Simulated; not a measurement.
System: MgO.

```xyz
4
Lattice="2.0181 -2.0181 0.0000 2.0181 2.0181 0.0000 0.0000 0.0000 4.3194" Properties=species:S:1:pos:R:3 pbc="T T T"
Mg    0.0000    0.0000    0.0000
Mg    2.0181    0.0000    2.1597
O     2.0181    0.0000    0.0000
O     0.0000    0.0000    2.1597
```

Space group I4/mmm; started from the rocksalt prototype, which need not be the ambient phase; changed on purpose from its base cell (epitaxial xy strain -4.0%); computed pressure about 12 GPa in this cell.

Computed with an electronic-structure code, DFT, HSE06, plane waves, PAW.

### What will maps of the valence pseudo-density and electron localisation function show?

Mg–O (2.16 Å): ρ is about 0.3 e/Å³ halfway; the ELF peaks at about 0.85 in the valence shell of O, 0.6 Å from its nucleus, and is about 0.35 at the midpoint: an ionic contact with no shared pair.

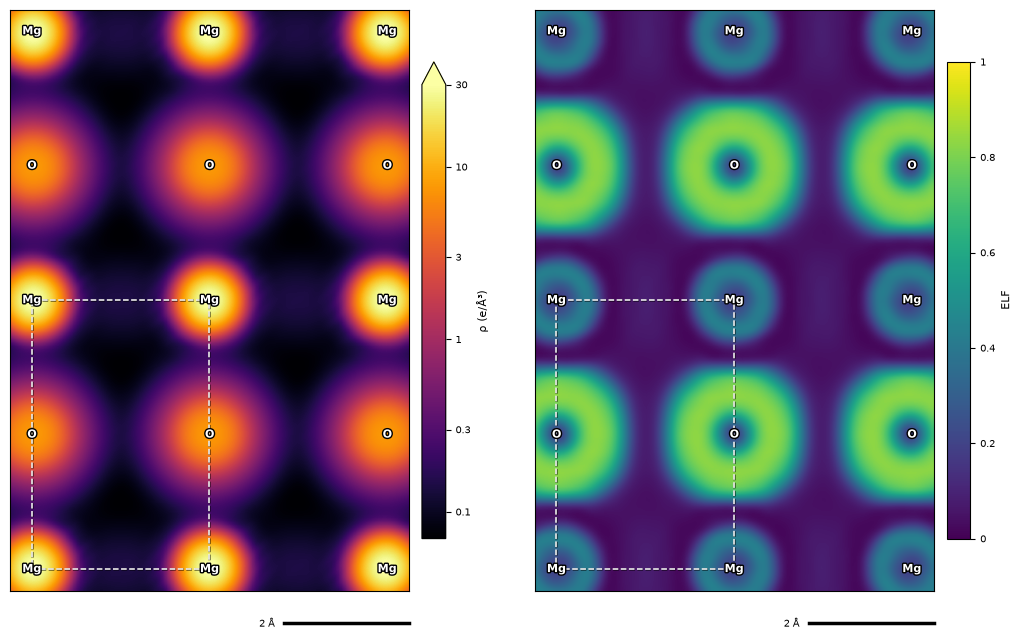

Computed valence pseudo-density and electron localisation function on the (100) plane of the conventional cell, in this order. 

Cost: the HSE06 single point behind this (2 atoms in its input) needed 22 s on one NVIDIA H100 GPU, with 2 threads of AMD EPYC 7R13 (Zen 3). The host was shared with other jobs. The program was a development build.
